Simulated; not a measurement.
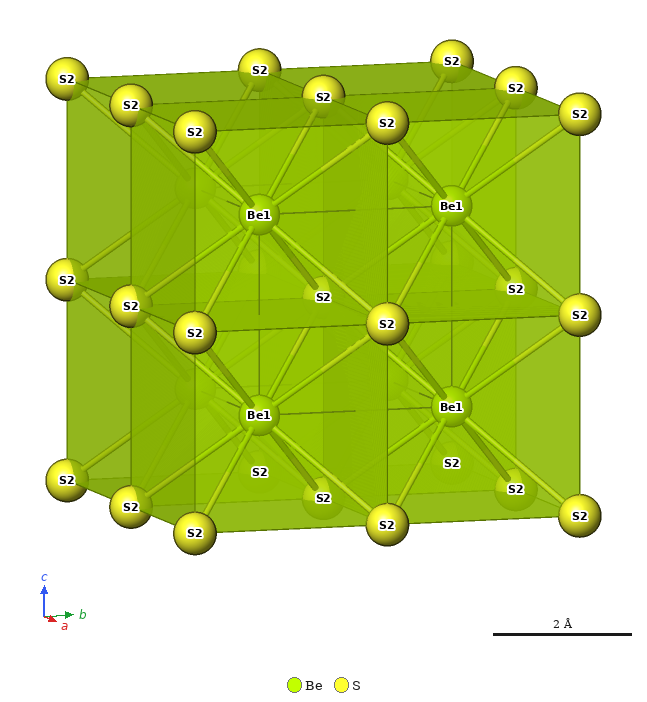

Fig. 1: The input geometry of run A (polyhedral view of the cell of the calculation, seen slightly off an axis; polyhedra are completed across the faces of the cell; atoms are numbered from 1 in the order of the input). An atom can appear more than once, as a periodic image.

**BeS: a failed or faulty run and its cure**

System: BeS (2 atoms in the cell).
Method of run A: DFT, PBEsol, plane waves, PAW, no spin polarisation.

The structure was built on a prototype by a generator. Some settings of this run were made unusual or wrong on purpose. The geometry comes from this level: r2SCAN. Text and figures count atoms from 1; the logs count them from 0 in places.

**The input, run A**
```yaml
crystal:
  lattice:
    - [2.9413850405, 0.0, 0.0]
    - [0.0, 2.9413850405, 0.0]
    - [0.0, 0.0, 2.9413850405]
  atoms:
    - { symbol: Be, position: [0.0, 0.0, 0.0] }
    - { symbol: S, position: [0.5, 0.5, 0.5] }
kpoints:
  mp_grid: { grid: [6, 6, 6] }
hamiltonian:
  xc: pbesol
scf:
  occupations: { method: fermi_dirac, width: 0.02 }
  n_extra_bands: 4
  max_iter: 93
output:
  forces: true
  stress: true
  eigenvalues: true
basis:
  ecutwfc: 40
```

Command:
```bash
dft run input.yaml --threads 4 --pin off --max-ram 3686MiB --backend cpu --events-out ev --progress --plain --runs-dir out
```

Hardware: 4 threads of Arm Neoverse V2, 128 GiB of memory available, shared host.

**Output, shortened to warnings, some set-up lines, iterations and results (run A)**
```
Warning: basis.ecutwfc = 40 eV is below the records' recommended 420 eV, and the density's cutoff is lower with it unless basis.ecutrho_ratio is high enough to keep the records' density cutoff: compare with a run at a higher cutoff
Basis set: ecut = 40 eV, 19 PW (Γ), exchange–correlation on 16×16×16 points (8 copies of the dense FFT grid, shifted against one another)
Symmetry: 48 space group operations
k-points: 20 of 216
Initial density: superposition of atomic densities (neutral atoms: chi_scale 0, normalization atom), corrected by the library's trained network
[...]
SCF iter   1: F=—  HF=-958.837557 eV  |F-HF|=—  |Δ(HF+E_count)|=         —  Δρ=1.59e-1  dr2=8.31e0  ethr=1.77e-3  ⟨swp⟩=1.0  Hψ=285  notcnv=0
SCF iter   2: F=—  HF=-955.201214 eV  |F-HF|=—  |Δ(HF+E_count)|=    3.64e0  Δρ=5.87e-2  dr2=7.88e-1  ethr=1.77e-3  ⟨swp⟩=1.1  Hψ=293  notcnv=0
SCF iter   3: F=—  HF=-954.896498 eV  |F-HF|=—  |Δ(HF+E_count)|=   3.05e-1  Δρ=1.64e-2  dr2=8.70e-2  ethr=1.77e-3  ⟨swp⟩=1.7  Hψ=288  notcnv=0
SCF iter   4: F=—  HF=-954.875160 eV  |F-HF|=—  |Δ(HF+E_count)|=   2.13e-2  Δρ=3.55e-3  dr2=4.66e-3  ethr=1.09e-3  ⟨swp⟩=1.9  Hψ=227  notcnv=0
SCF iter   5: F=—  HF=-954.873126 eV  |F-HF|=—  |Δ(HF+E_count)|=   2.03e-3  Δρ=1.46e-3  dr2=8.63e-4  ethr=5.83e-5  ⟨swp⟩=1.3  Hψ=193  notcnv=0
SCF iter   6: F=—  HF=-954.872693 eV  |F-HF|=—  |Δ(HF+E_count)|=   4.33e-4  Δρ=1.65e-4  dr2=1.13e-5  ethr=1.08e-5  ⟨swp⟩=1.7  Hψ=216  notcnv=0
SCF iter   7: F=—  HF=-954.727387 eV  |F-HF|=—  |Δ(HF+E_count)|=   1.45e-1  Δρ=1.01e-4  dr2=2.58e-6  ethr=1.41e-7  ⟨swp⟩=1.9  Hψ=263  notcnv=0  defer=1
SCF iter   8: F=—  HF=-954.727387 eV  |F-HF|=—  |Δ(HF+E_count)|=   2.77e-8  Δρ=1.02e-4  dr2=2.59e-6  ethr=3.23e-8  ⟨swp⟩=1.0  Hψ=159  notcnv=0  defer=1
SCF iter   9: F=—  HF=-954.727387 eV  |F-HF|=—  |Δ(HF+E_count)|=   2.76e-7  Δρ=8.38e-5  dr2=1.74e-6  ethr=3.23e-8  ⟨swp⟩=1.0  Hψ=159  notcnv=0  defer=1
SCF iter  10: F=—  HF=-954.727386 eV  |F-HF|=—  |Δ(HF+E_count)|=   4.51e-7  Δρ=3.79e-5  dr2=3.55e-7  ethr=2.17e-8  ⟨swp⟩=1.0  Hψ=159  notcnv=0  defer=1
SCF iter  11: F=-954.727386 eV  HF=-954.727386 eV  |F-HF|=1.68e-9  |Δ(HF+E_count)|=   1.13e-7  Δρ=4.82e-6  dr2=4.83e-9  ethr=1.25e-9  ⟨swp⟩=2.5  Hψ=365  notcnv=0
SCF 1 converged in 11 iterations: F = -954.727386 eV  dr2 = 4.83e-9
SCF converged after 11 iterations
Free energy (F): -954.727386 eV
Harris-Foulkes:  -954.727386 eV  (|F-HF|=1.68e-9)
Internal energy: -954.724532 eV  (E = F + TS)
E sigma→0 (E₀):  -954.725959 eV
Entropy (-TS):   -0.002854 eV (-1.427 meV/atom)
Fermi energy:    10.870426 eV
--- Per-component energies (eV) ---
  E_band       = 25.127899
  E_kinetic    = 100.329166
  E_local      = -26.193878  (includes V_loc(G=0)·N_el)
  E_nonlocal   = 31.639012
  E_hartree    = 11.694146
  E_xc         = -108.342703
  E_vxc        = -99.113718  (∫ρ·V_xc dr)
  E_paw        = -638.869958  (= ΣΔE_a)
  E_vpaw       = -4.782002  (= ΣTr[D̂ρ^β])
  E_aug_tail   = -0.139327  (compensation charges beyond the density's cutoff)
  E_ewald      = -324.912471
  E_core_change = 0.071481  (= ΣΔE_core)
  E_smearing   = -0.002854  (= −TS)
  E_closure    = 0.000000  (closes the sum)
  Σ components = -954.727386   (vs F -954.727386, Δ=0.00e0)
--- Forces (eV/Å), atoms counted from 1 ---
  atom   1  Be    -0.00000000     0.00000000     0.00000000
  atom   2  S      0.00000000    -0.00000000     0.00000000
  max |Σ_I F_I| component: 1.40e-31 eV/Å
--- Stress (GPa, compression-positive) ---
      -26.715569       0.000000      -0.000000
        0.000000     -26.715569       0.000000
        0.000000       0.000000     -26.715569
  P = ⅓ Tr σ = -26.7156 GPa (-267.156 kbar)
```

Question: Diagnose this run and give a change of the input that cures it.

Answer: Some settings of this run were drawn to be unusual or wrong. It converged; results that depend on the unusual settings are not reference values. Warnings of the run: the cutoff is below the recommended one.

A run of the same system that converges differs from this input as follows (lines with − go, lines with + come):
```diff
-  max_iter: 93
-basis:
-  ecutwfc: 40
```

**Output, shortened to warnings, some set-up lines, iterations and results (run B)**
```
Basis set: ecut = 420 eV, 485 PW (Γ), exchange–correlation on 40×40×40 points (8 copies of the dense FFT grid, shifted against one another)
Symmetry: 48 space group operations
k-points: 20 of 216
Initial density: superposition of atomic densities (neutral atoms: chi_scale 0, normalization atom), corrected by the library's trained network
[...]
SCF iter   1: F=—  HF=-974.610371 eV  |F-HF|=—  |Δ(HF+E_count)|=         —  Δρ=6.01e-3  dr2=1.63e-2  ethr=1.77e-3  ⟨swp⟩=7.0  Hψ=1261  notcnv=0
SCF iter   2: F=—  HF=-974.604779 eV  |F-HF|=—  |Δ(HF+E_count)|=   5.59e-3  Δρ=1.23e-3  dr2=2.55e-4  ethr=2.04e-4  ⟨swp⟩=2.1  Hψ=400  notcnv=0
SCF iter   3: F=—  HF=-974.604691 eV  |F-HF|=—  |Δ(HF+E_count)|=   8.79e-5  Δρ=5.05e-4  dr2=3.03e-5  ethr=3.18e-6  ⟨swp⟩=2.6  Hψ=239  notcnv=0
SCF iter   4: F=—  HF=-974.604794 eV  |F-HF|=—  |Δ(HF+E_count)|=   1.02e-4  Δρ=6.39e-5  dr2=4.48e-7  ethr=3.79e-7  ⟨swp⟩=1.1  Hψ=168  notcnv=0
SCF iter   5: F=-974.604794 eV  HF=-974.604794 eV  |F-HF|=1.52e-9  |Δ(HF+E_count)|=   6.06e-8  Δρ=3.37e-6  dr2=2.75e-9  ethr=5.60e-9  ⟨swp⟩=2.5  Hψ=235  notcnv=0
SCF iter   6: F=-974.604794 eV  HF=-974.604794 eV  |F-HF|=1.39e-11  |Δ(HF+E_count)|=  3.87e-10  Δρ=2.08e-7  dr2=1.85e-11  ethr=3.44e-11  ⟨swp⟩=1.1  Hψ=486  notcnv=0
SCF 1 converged in 6 iterations: F = -974.604794 eV  dr2 = 1.85e-11
SCF converged after 6 iterations
Free energy (F): -974.604794 eV
Harris-Foulkes:  -974.604794 eV  (|F-HF|=1.39e-11)
Internal energy: -974.601798 eV  (E = F + TS)
E sigma→0 (E₀):  -974.603296 eV
Entropy (-TS):   -0.002996 eV (-1.498 meV/atom)
Fermi energy:    8.638560 eV
--- Per-component energies (eV) ---
  E_band       = 18.568858
  E_kinetic    = 123.917392
  E_local      = -76.507496  (includes V_loc(G=0)·N_el)
  E_nonlocal   = 33.020467
  E_hartree    = 25.647412
  E_xc         = -114.831623
  E_vxc        = -107.119999  (∫ρ·V_xc dr)
  E_paw        = -641.006961  (= ΣΔE_a)
  E_vpaw       = -6.036370  (= ΣTr[D̂ρ^β])
  E_aug_tail   = 0.000001  (compensation charges beyond the density's cutoff)
  E_ewald      = -324.912471
  E_core_change = 0.071481  (= ΣΔE_core)
  E_smearing   = -0.002996  (= −TS)
  E_closure    = 0.000000  (closes the sum)
  Σ components = -974.604794   (vs F -974.604794, Δ=0.00e0)
--- Forces (eV/Å), atoms counted from 1 ---
  atom   1  Be     0.00000000    -0.00000000    -0.00000000
  atom   2  S      0.00000000    -0.00000000     0.00000000
  max |Σ_I F_I| component: 1.89e-30 eV/Å
--- Stress (GPa, compression-positive) ---
       -5.003685       0.000000       0.000000
        0.000000      -5.003685       0.000000
        0.000000       0.000000      -5.003685
  P = ⅓ Tr σ = -5.0037 GPa (-50.037 kbar)
```

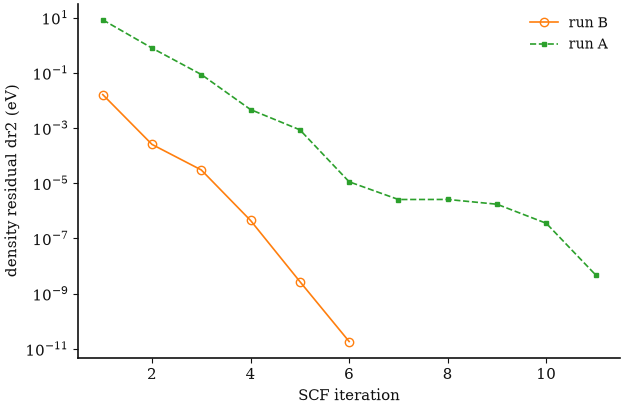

Fig. 2: Convergence of the two runs: density residual dr2 against the SCF iteration. Run B takes 6 iterations in all, and run A takes 11.

**The two runs side by side**

```tsv
quantity	run A	run B
outcome	converged	converged
free energy per atom (eV)	−477.3637	−487.3024
energy per atom, smearing taken to zero (eV)	−477.3630	−487.3016
gap on the mesh (eV)	0.00	0.00
pressure (GPa)	−26.72	−5.00
largest force (eV/Å)	0.000	0.000
SCF iterations	11	6
irreducible k-points	20	20
plane waves at Γ	19	485
```

The free energy of run B is 9938.7 meV per atom lower, which comes mainly from the change of cutoff or grids; a solver setting shouldn't move a converged energy. The pressure goes from −26.72 to −5.00 GPa. More plane waves can only lower the energy of a fixed Hamiltonian, so the higher cutoff gives the lower value. The lower cutoff gives the lower pressure, as an incomplete plane-wave basis does (Pulay stress). The SCF takes 6 iterations against 11. The plane waves at Γ go from 19 to 485.

Notes on run B: The cell is under a tension of 5.0 GPa at this level, so it is not at its volume of zero pressure.

Of two timed runs behind this (inputs of 2 atoms), the shorter took 0.32 s of wall time and the longer 0.34 s, on 4 threads of Arm Neoverse V2. For example: PBEsol single point, 0.32 s. The machines were shared, so the times are rough. The program was a development build.
